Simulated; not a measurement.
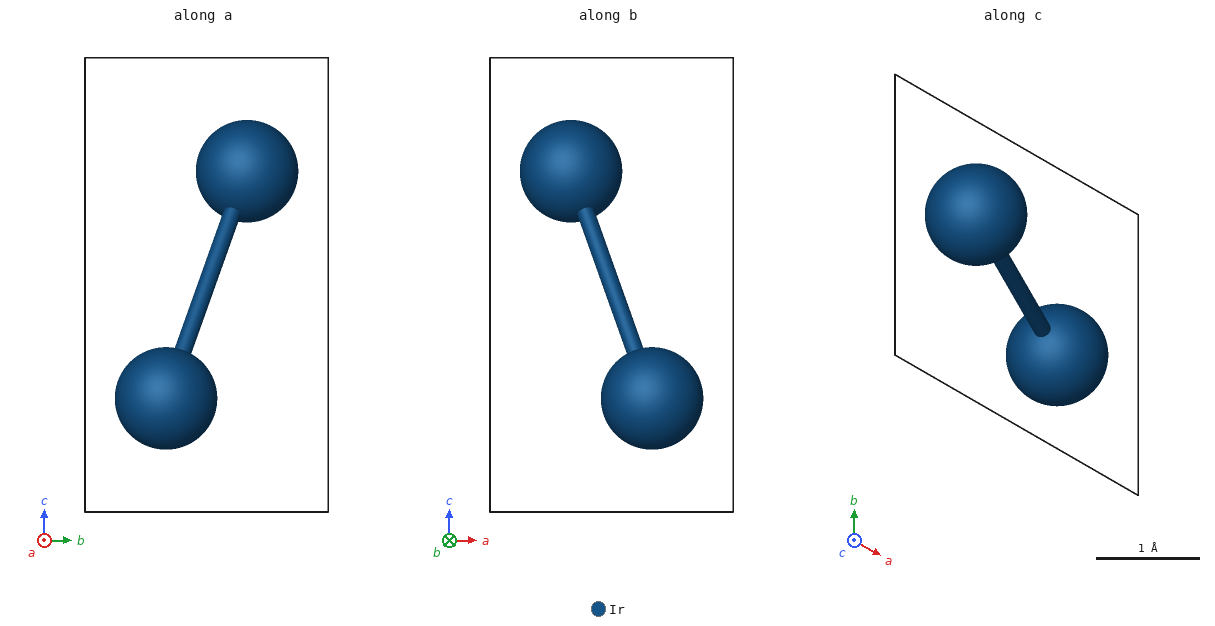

View along the a axis, along the b axis and along the c axis, drawn as a ball-and-stick model. The outline marks the conventional unit cell.

Lattice parameters: a = 2.730 Å, b = 2.730 Å, c = 4.420 Å, α = 90.00°, β = 90.00°, γ = 120.00°.

**Set out the cell and atoms as a table of Wyckoff sites.**

Space group P6_3/mmc (No. 194).
```
atom  site       x       y       z
  Ir    2d  0.3333  0.6667  0.7500
```

The structure comes from a structure type filled with this element by a generator (whether the element takes this form wasn't checked). The cell was then set to another volume. It was relaxed at fixed volume with DFT r2SCAN, scalar-relativistic, plane waves, PAW.

The r2SCAN fixed-volume relaxation behind this (2 atoms in its input) needed 15 s of wall time on 2 threads (processor not recorded). The program was a development build.
